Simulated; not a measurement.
## Two runs on TiO$_{2}$

System: TiO$_{2}$ (3 atoms in the cell).
Method of run 1: DFT, PBE, plane waves, PAW, no spin polarisation.

The structure was built on a prototype by a generator. The geometry comes from this level: r2SCAN (a point of a series of strains). Text and figures count atoms from 1; the logs count them from 0 in places.

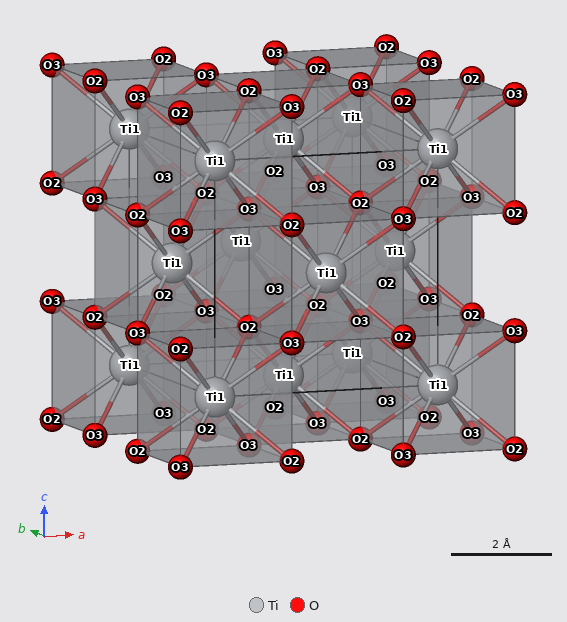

**Figure 1.** The input geometry (polyhedral view of the cell 4 times as large as that of the calculation, set on its symmetry axes, seen slightly off an axis; polyhedra are completed across the faces of the cell; atoms are numbered from 1 in the order of the input).

## The input, run 1
```yaml
crystal:
  lattice:
    - [0.0, 2.3968272525, 2.3968272525]
    - [2.3968272525, 0.0, 2.3968272525]
    - [2.3968272525, 2.3968272525, 0.0]
  atoms:
    - { symbol: Ti, position: [0.0, 0.0, 0.0] }
    - { symbol: O, position: [0.25, 0.25, 0.25] }
    - { symbol: O, position: [0.75, 0.75, 0.75] }
kpoints:
  mp_grid: { grid: [10, 10, 10] }
  band_path:
    path:
      - [0.0, 0.0, 0.0]
      - [0.5, 0.0, 0.5]
      - [0.625, 0.25, 0.625]
      - [0.375, 0.375, 0.75]
      - [0.5, 0.5, 0.5]
      - [0.5, 0.25, 0.75]
      - [0.0, 0.5, 0.5]
    npoints: 1
hamiltonian:
  xc: pbe
scf:
  occupations: { method: fermi_dirac, width: 0.02 }
  n_extra_bands: 4
output:
  forces: true
  stress: true
  eigenvalues: true
```

Launched with:
```bash
dft run input.yaml --threads 2 --pin off --max-ram 2211MiB --backend cpu --events-out ev --progress --plain --runs-dir out
```

Hardware: 2 threads of an x86-64 CPU, shared host.

## Output, shortened to warnings, some set-up lines, iterations and results (run 1)
```
Basis set: ecut = 420 eV, 537 PW (Γ), exchange–correlation on 48×48×48 points (8 copies of the dense FFT grid, shifted against one another)
Symmetry: 48 space group operations
k-points: 47 of 1000
Initial density: superposition of atomic densities (neutral atoms: chi_scale 0, normalization atom), corrected by the library's trained network
[...]
SCF iter   1: F=—  HF=-3637.821024 eV  |F-HF|=—  |Δ(HF+E_count)|=         —  Δρ=3.48e-3  dr2=1.40e-3  ethr=1.77e-3  ⟨swp⟩=5.5  Hψ=3327  notcnv=0
SCF iter   2: F=—  HF=-3637.822333 eV  |F-HF|=—  |Δ(HF+E_count)|=   1.31e-3  Δρ=3.33e-3  dr2=2.46e-3  ethr=5.83e-6  ⟨swp⟩=2.1  Hψ=1656  notcnv=0
SCF iter   3: F=—  HF=-3637.822192 eV  |F-HF|=—  |Δ(HF+E_count)|=   1.40e-4  Δρ=1.73e-3  dr2=5.91e-4  ethr=5.83e-6  ⟨swp⟩=2.1  Hψ=1292  notcnv=0
SCF iter   4: F=—  HF=-3637.822323 eV  |F-HF|=—  |Δ(HF+E_count)|=   1.31e-4  Δρ=5.78e-4  dr2=6.58e-5  ethr=2.46e-6  ⟨swp⟩=2.0  Hψ=1125  notcnv=0
SCF iter   5: F=—  HF=-3637.822360 eV  |F-HF|=—  |Δ(HF+E_count)|=   3.64e-5  Δρ=1.04e-4  dr2=2.33e-6  ethr=2.74e-7  ⟨swp⟩=2.5  Hψ=989  notcnv=0
SCF iter   6: F=-3637.822360 eV  HF=-3637.822360 eV  |F-HF|=1.06e-8  |Δ(HF+E_count)|=   6.15e-7  Δρ=8.73e-6  dr2=5.47e-9  ethr=4.17e-10  ⟨swp⟩=3.1  Hψ=2923  notcnv=0
SCF 1 converged in 6 iterations: F = -3637.822360 eV  dr2 = 5.47e-9
NSCF: frozen V_eff on 7 k-points
SCF converged after 6 iterations
Free energy (F): -3637.822360 eV
Harris-Foulkes:  -3637.822360 eV  (|F-HF|=1.06e-8)
Internal energy: -3637.822360 eV  (E = F + TS)
E sigma→0 (E₀):  -3637.822360 eV
Fermi energy:    12.822283 eV
--- Per-component energies (eV) ---
  E_band       = -138.653800
  E_kinetic    = 624.943215
  E_local      = -1291.227052  (includes V_loc(G=0)·N_el)
  E_nonlocal   = 98.787609
  E_hartree    = 489.812118
  E_xc         = -247.231449
  E_vxc        = -313.275483  (∫ρ·V_xc dr)
  E_paw        = -1360.756349  (= ΣΔE_a)
  E_vpaw       = -237.510788  (= ΣTr[D̂ρ^β])
  E_aug_tail   = 0.005059  (compensation charges beyond the density's cutoff)
  E_ewald      = -1952.155511
  E_smearing   = -0.000000  (= −TS)
  E_closure    = 0.000000  (closes the sum)
  Σ components = -3637.822360   (vs F -3637.822360, Δ=0.00e0)
--- Forces (eV/Å), atoms counted from 1 ---
  atom   1  Ti    -0.00000000     0.00000000     0.00000000
  atom   2  O     -0.00000000     0.00000000    -0.00000000
  atom   3  O     -0.00000000    -0.00000000    -0.00000000
  max |Σ_I F_I| component: 6.01e-17 eV/Å
--- Stress (GPa, compression-positive) ---
        5.899060       0.000000      -0.000000
        0.000000       5.899060       0.000000
        0.000000      -0.000000       5.899060
  P = ⅓ Tr σ = 5.8991 GPa (58.991 kbar)
```

For run 2 the input was changed thus:
```diff
-  xc: pbe
+  xc: r2scan
-  occupations: { method: fermi_dirac, width: 0.02 }
+  occupations: { method: fixed }
```

How does run 2 compare with run 1?

The total energies belong to different methods, so their difference says nothing on which is more stable or more accurate. The gap on the mesh goes from 1.14 to 1.51 eV. The pressure goes from 5.90 to 0.01 GPa. The functional changes from PBE to r2SCAN. The SCF takes 8 iterations against 6. The default cutoff goes from 420 to 500 eV with the change. The plane waves at Γ go from 537 to 725.

## Output, shortened to warnings, some set-up lines, iterations and results (run 2)
```
Basis set: ecut = 500 eV, 725 PW (Γ), exchange–correlation on 100×100×100 points (64 copies of the dense FFT grid, shifted against one another)
Symmetry: 48 space group operations
k-points: 47 of 1000
Initial density: superposition of atomic densities (neutral atoms: chi_scale 0, normalization atom), corrected by the library's trained network
[...]
SCF iter   1: F=—  HF=-3645.445777 eV  |F-HF|=—  |Δ(HF+E_count)|=         —  Δρ=3.41e-2  dr2=3.71e-1  dr2_τ=2.22e-1  ethr=1.77e-3  ⟨swp⟩=4.0  Hψ=3325  notcnv=0  defer=94
SCF iter   2: F=—  HF=-3645.613581 eV  |F-HF|=—  |Δ(HF+E_count)|=   1.68e-1  Δρ=5.42e-2  dr2=8.03e-1  dr2_τ=8.44e-2  ethr=1.55e-3  ⟨swp⟩=2.7  Hψ=1827  notcnv=0  defer=43
SCF iter   3: F=—  HF=-3645.487121 eV  |F-HF|=—  |Δ(HF+E_count)|=   1.26e-1  Δρ=1.51e-2  dr2=4.83e-2  dr2_τ=1.77e-3  ethr=1.55e-3  ⟨swp⟩=2.0  Hψ=1058  notcnv=0  defer=88
SCF iter   4: F=—  HF=-3645.483095 eV  |F-HF|=—  |Δ(HF+E_count)|=   4.03e-3  Δρ=7.81e-3  dr2=1.87e-2  dr2_τ=1.02e-3  ethr=2.01e-4  ⟨swp⟩=1.5  Hψ=798  notcnv=0  defer=85
SCF iter   5: F=—  HF=-3645.479663 eV  |F-HF|=—  |Δ(HF+E_count)|=   3.43e-3  Δρ=9.39e-4  dr2=2.88e-4  dr2_τ=1.28e-5  ethr=7.81e-5  ⟨swp⟩=2.0  Hψ=1046  notcnv=0  defer=94
SCF iter   6: F=—  HF=-3645.479632 eV  |F-HF|=—  |Δ(HF+E_count)|=   3.14e-5  Δρ=9.69e-5  dr2=1.20e-6  dr2_τ=3.34e-7  ethr=1.20e-6  ⟨swp⟩=2.2  Hψ=1212  notcnv=0  defer=94
SCF iter   7: F=—  HF=-3645.479637 eV  |F-HF|=—  |Δ(HF+E_count)|=   4.77e-6  Δρ=7.32e-5  dr2=1.73e-6  dr2_τ=7.27e-8  ethr=4.17e-10  ⟨swp⟩=6.2  Hψ=3635  notcnv=0
SCF iter   8: F=-3645.479636 eV  HF=-3645.479636 eV  |F-HF|=1.53e-9  |Δ(HF+E_count)|=   2.39e-7  Δρ=2.66e-6  dr2=2.03e-9  dr2_τ=1.44e-10  ethr=4.17e-10  ⟨swp⟩=4.1  Hψ=3459  …
SCF 1 converged in 8 iterations: F = -3645.479636 eV  dr2 = 2.03e-9
NSCF: frozen V_eff on 7 k-points
SCF converged after 8 iterations
Free energy (F): -3645.479636 eV
Harris-Foulkes:  -3645.479636 eV  (|F-HF|=1.53e-9)
Internal energy: -3645.479636 eV  (E = F + TS)
E sigma→0 (E₀):  -3645.479636 eV
Fermi energy:    11.959089 eV
--- Per-component energies (eV) ---
  E_band       = -162.864613
  E_kinetic    = 626.956305
  E_local      = -1288.723549  (includes V_loc(G=0)·N_el)
  E_nonlocal   = 96.558395
  E_hartree    = 487.951032
  E_xc         = -242.300472
  E_vxc        = -347.470779  (∫ρ·V_xc dr)
  E_paw        = -1373.450438  (= ΣΔE_a)
  E_vpaw       = -248.611617  (= ΣTr[D̂ρ^β])
  E_aug_tail   = 0.001939  (compensation charges beyond the density's cutoff)
  E_vtau       = 22.522408  (kinetic-family band-sum trace: ∫τ·v_τ [+ j·A + Jᵃ·Aᵃ] dr)
  E_ewald      = -1952.155511
  E_core_change = -0.317339  (= ΣΔE_core)
  E_smearing   = -0.000000  (= −TS)
  E_closure    = -0.000000  (closes the sum)
  Σ components = -3645.479636   (vs F -3645.479636, Δ=0.00e0)
--- Forces (eV/Å), atoms counted from 1 ---
  atom   1  Ti    -0.00000000    -0.00000000    -0.00000000
  atom   2  O     -0.00000000    -0.00000000     0.00000000
  atom   3  O     -0.00000000    -0.00000000    -0.00000000
  max |Σ_I F_I| component: 3.70e-17 eV/Å
--- Stress (GPa, compression-positive) ---
        0.013482      -0.000000       0.000000
       -0.000000       0.013482       0.000000
        0.000000      -0.000000       0.013482
  P = ⅓ Tr σ = 0.0135 GPa (0.135 kbar)
```

## The two runs side by side

| quantity | run 1 | run 2 |
| --- | --- | --- |
| outcome | converged | converged |
| free energy per atom (eV) | −1212.6075 | −1215.1599 |
| gap on the mesh (eV) | 1.14 | 1.51 |
| pressure (GPa) | 5.90 | 0.01 |
| largest force (eV/Å) | 0.000 | 0.000 |
| SCF iterations | 6 | 8 |
| irreducible k-points | 47 | 47 |
| plane waves at Γ | 537 | 725 |
| wall time (shared host) | 8.3 s | 16 s |

For run 1: The cell is under a pressure of 5.9 GPa at this level, so it is not at its volume of zero pressure.
